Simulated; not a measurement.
System: KYbS₂, space group R-3m (No. 166) (cell built by us, not taken from a database).

Structure:
```yaml
crystal:
  lattice:
    - [1.98799, 1.14777, 7.21716]
    - [-1.98799, 1.14777, 7.21716]
    - [0.00000, -2.29553, 7.21716]
  atoms:
    - { symbol: K, position: [0.50000, 0.50000, 0.50000] }
    - { symbol: Yb, position: [0.00000, 0.00000, 0.00000] }
    - { symbol: S, position: [0.26670, 0.26670, 0.26670] }
    - { symbol: S, position: [0.73330, 0.73330, 0.73330] }
```

Input of one of the runs behind the figure:
```
crystal:
  lattice:
    - [1.9879893737, 1.1477662001, 7.2171600389]
    - [-1.9879893737, 1.1477662001, 7.2171600389]
    - [0.0, -2.2955324001, 7.2171600389]
  atoms:
    - { symbol: K, position: [0.5, 0.5, 0.5] }
    - { symbol: Yb, position: [0.0, 0.0, 0.0] }
    - { symbol: S, position: [0.2667, 0.2667, 0.2667] }
    - { symbol: S, position: [0.7333, 0.7333, 0.7333] }
basis:
  ecutwfc: 420
  ecutrho_ratio: 4
kpoints:
  mp_grid: { grid: [8, 8, 8] }
hamiltonian:
  xc: pbe
  hubbard: { sites: [{ species: Yb, l: f, u_eff: 7.0 }] }
scf:
  occupations: { method: gaussian, width: 0.05 }
output:
  forces: true
  stress: true
  eigenvalues: true
  populations: true
  hubbard: { sites: [{ species: Yb, l: f }] }
```

Run as:
```bash
dft run input.yaml --threads 4 --pin off --max-ram 9216MiB --backend cpu --events-out ev --progress --plain --runs-dir out
```

Method: plane-wave density functional theory, PAW datasets, Gaussian smearing 0.05 eV: magnetic starts at the geometry given; energies counted from the first row's state on a like mesh; signs (u up, d down) over the magnetic atoms in order. Level: PBE+U, collinear spin. Hubbard U_eff: Yb 7 eV.

- PAW set: soft_2
- wave cutoff: 420 eV
- k mesh of first row: 8×8×8

Key: 1 = ferromagnetic (signs u); 2 = no spin polarisation; 3 = small parallel starting moments (signs u).

Predict the energy relative to the first start of each magnetic start.

Among these starts the lowest are no. 1 and no. 3, which are equal within what the calculation resolves; no. 2 is 137 meV/atom higher.

```
magnetic start  energy relative to the first start (meV/atom)  largest moment (μB)  pressure (GPa)  gap on the k mesh (eV)
         no. 1                                              0                0.943            1.28                    0.52
         no. 2                                            137                0.000            3.68                    0.00
         no. 3                                              0                0.943            1.28                    0.52
```

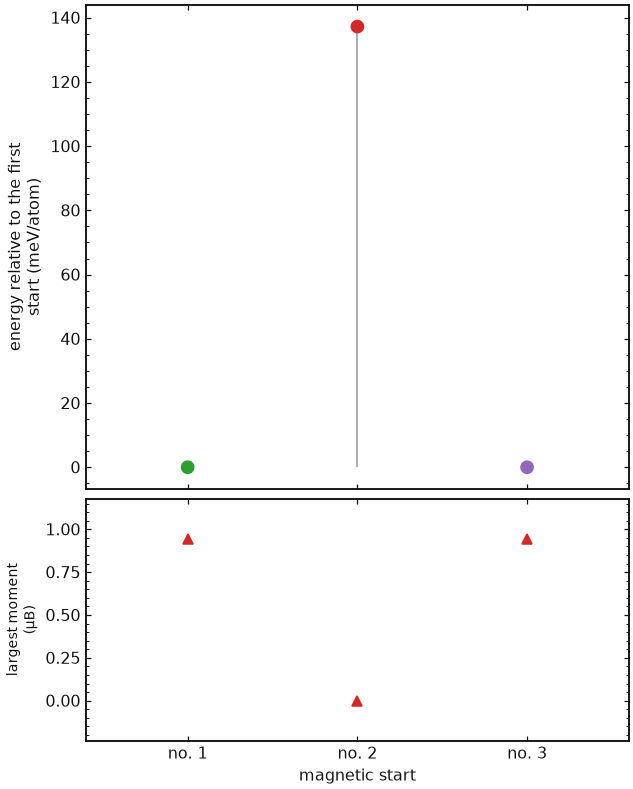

Timing: 3 of the runs behind this (PBE+U single point; inputs of 4 atoms) took 5.7 to 7.7 s of wall time each, on 4 threads of Arm Neoverse V1. The hosts were shared with other jobs. The program was a development build.
